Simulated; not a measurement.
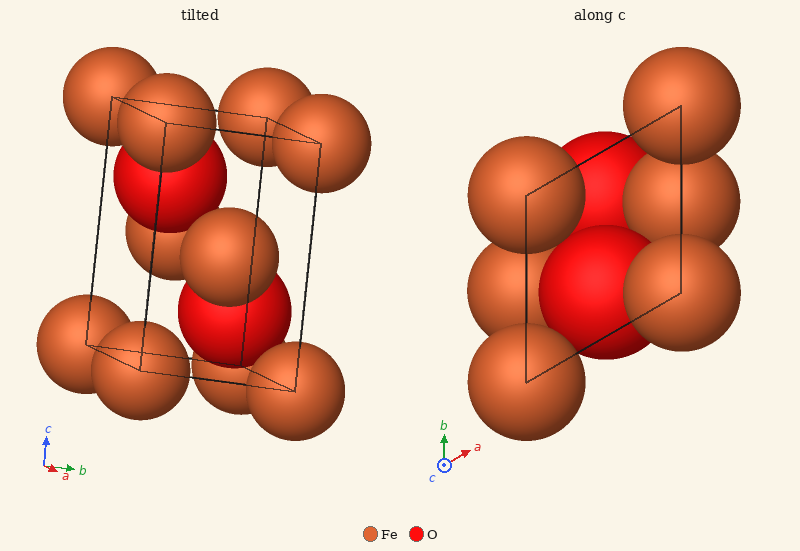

The structure above is drawn in space-filling style and viewed slightly off an axis and along the c axis. The unit cell is outlined; an atom on or near a face, edge or corner is repeated at each equivalent position. Cell: a = 3.07 Å, b = 3.08 Å, c = 5.37 Å, α = 88.07°, β = 74.05°, γ = 60.77°.

The model is a known structure type with the cell strained and the atoms shaken on purpose; its atoms and cell weren't optimised. A calculation with the program used it as input.

Summary of the structure:

Answer. Its composition is FeO. Space group: P1, with no symmetry beyond the lattice. It is a distorted form of a face-centred cubic structure, space group Fm-3m (No. 225) within 0.25 Å: rock salt (NaCl type). Cell content 2 Fe, 2 O; Z = 2. Fe is linked to six O in a distorted octahedral arrangement at about 2.1 to 2.3 Å. O is linked to six Fe in a distorted octahedral arrangement at about 2.1 to 2.3 Å.

Computational set-up: unnamed code, DFT, PAW plane waves, PBEsol, spin-orbit, a 420 eV plane-wave basis, k-points about 0.36 Å⁻¹ apart, Fermi-Dirac smearing of 0.042 eV, spinor wavefunctions.

Which atoms carry magnetic moments in this run, and how do they order?

Answer. The state reached is non-collinear with a net moment. Sizes: Fe 3.4 μB; net moment 6.5 μB in the run's cell of 4 atoms.

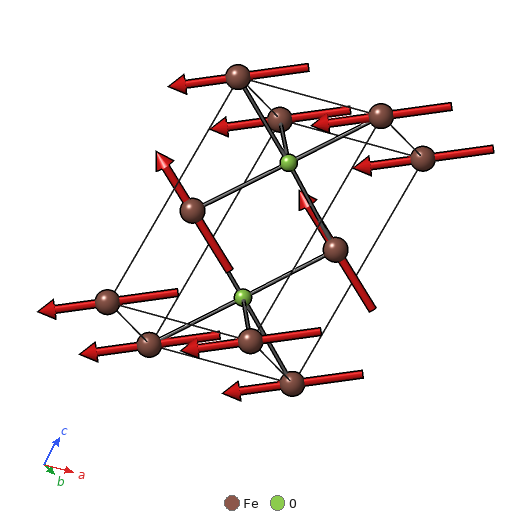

Site moments above 0.25 μB as arrows, small induced ones on non-metal atoms left out (red along the largest or up, blue against, purple across). The run's cell of 4 atoms is drawn in a reduced setting, so axes and origin can differ from the first picture.

Metal or not?

Answer. No gap: in this calculation bands cross the Fermi level.

What are the atomic charges by Bader's partition?

Answer. Fe +1.31 e; O -1.31 e.

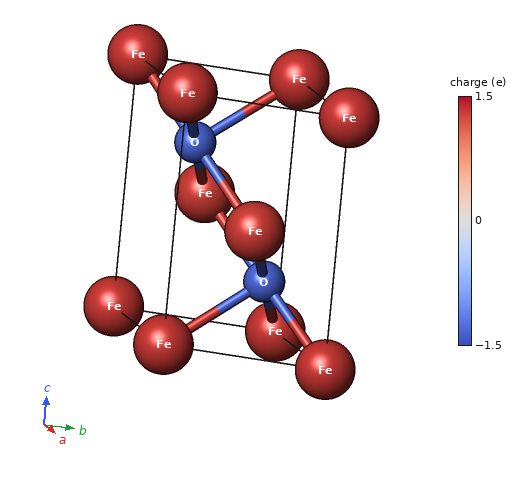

The atoms coloured by those charges. The run's cell of 4 atoms is drawn in a reduced setting, so axes and origin can differ from the first picture.

Is the structure relaxed at this level of theory?

Answer. No. The largest force is 0.14 eV/Å, on O. The pressure is -17.0 GPa, so the cell would contract.

Timing: the run behind this (4 atoms in its input) took 2.3 min of wall time on 2 threads (processor not recorded). The program was a development build.
